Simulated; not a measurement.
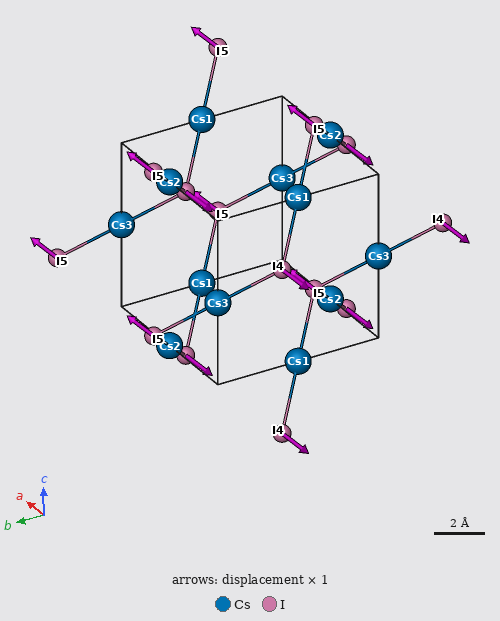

A relaxation of crystalline Cs3I2 (a generated structure, set up in R-3m) (coarse preliminary run). The starting structure is drawn; purple arrows show the displacements (the part carried along by the change of the cell is left out), at their true length.

The picture is a ball-and-stick view of the cell of the calculation, seen from a free direction.

All numbers below come from DFT PBE, scalar-relativistic, plane waves, PAW. (plane-wave cutoff 420 eV; k-point mesh 2 × 2 × 2; occupations gaussian; smearing width 0.1 eV; no spin polarisation; cell and atoms relaxed; force threshold 0.04 eV/Å; at most 70 steps)

> What happened in the run?

The largest moves relative to the cell, 1.40 Å, are those of I4 and I5. I4 goes along [−1 −1 −1]. Cs stays in place. Cell: a = b = c 7.600 → 7.211 Å (−5.1 %), α 90.0° → 81.0°, β 90.0° → 81.0°, γ 90.0° → 81.0°. Volume −17.4 %. Near-neighbour distances that change, for instance: Cs1–I4 3.291 → 3.743 Å. Bond angles that change, for instance: Cs1–I5–Cs2 109.5° → 77.5°. The space group stays R-3m (No. 166). Over 9 accepted moves (10 points after the start) the energy falls by 229 meV per atom. The largest force component goes from 0.95 to 0.0081 eV/Å. The pressure goes from 2.24 to 0.02 GPa. The SCF was repeated once at an unchanged geometry on a basis and grid sized afresh for the cell, which shifted the energy by 0.2 meV per atom at most. The run took 60 s on 1 thread of Intel(R) Xeon(R) Platinum 8259CL CPU @ 2.50GHz (Skylake/Cascade Lake) (shared host), peak memory 0.64 GiB.

Limits of the set-up: the k-point mesh may be coarse for a cell with partly filled bands.
